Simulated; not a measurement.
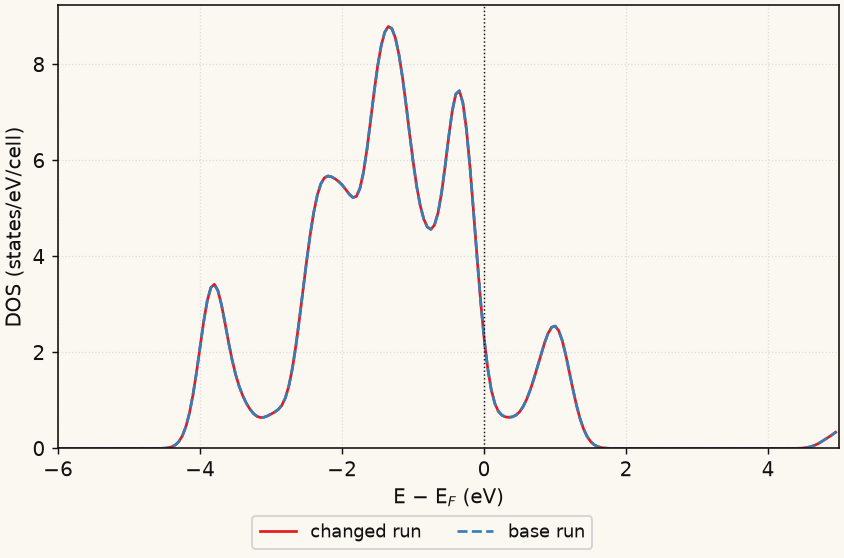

Densities of states of two runs on InF3, space group Pm-3m (No. 221), 4 atoms in the cell, each from its own Fermi level, built from the levels of each run's k mesh with Gaussians 0.4 eV wide, which blur the band edges.

Input of the base run:

```
crystal:
  lattice:
    - [4.004642, 0.0, 0.0]
    - [0.0, 4.004642, 0.0]
    - [0.0, 0.0, 4.004642]
  atoms:
    - { symbol: F, position: [0.0, 0.5, 0.5] }
    - { symbol: F, position: [0.5, 0.0, 0.5] }
    - { symbol: F, position: [0.5, 0.5, 0.0] }
    - { symbol: In, position: [0.0, 0.0, 0.0] }
  symmetry: { tolerance: 0.0003 }
kpoints:
  mp_grid: { grid: [5, 5, 5], shift: [0, 0, 0] }
magnetization:
  spin_polarized: false
scf:
  occupations: { method: fermi_dirac }
hamiltonian:
  pseudopotentials: { kind: paw }
  xc: pbe
basis:
  ecutwfc: 420
output:
  forces: true
  stress: true
  eigenvalues: true
  write_density: true
  write_potential: true
  elf: true
  volumetric_format: npy
```

Launched with:
```bash
dft run input.yaml --threads 1 --pin off --max-ram 2560MiB --backend cpu --events-out ev --progress --plain --runs-dir out
```

The second run changes scf.mixing.algorithm from the default to msr1, scf.mixing.beta from the default to 0.1 and scf.mixing.ndim from the default to 2.

> What do the changes do to the electronic structure?

Almost nothing at this scale: the two curves lie nearly on top of each other. Both runs have no gap on their mesh. The free energy is unchanged within 0.1 meV an atom.

On the base run: The structure was built from a prototype or by substitution, so it need not be a known phase.

Of two timed runs behind this (inputs of 4 atoms), the shorter needed 1.1 s of wall time and the longer 1.4 s, on one thread (processor not recorded). The program was a development build.
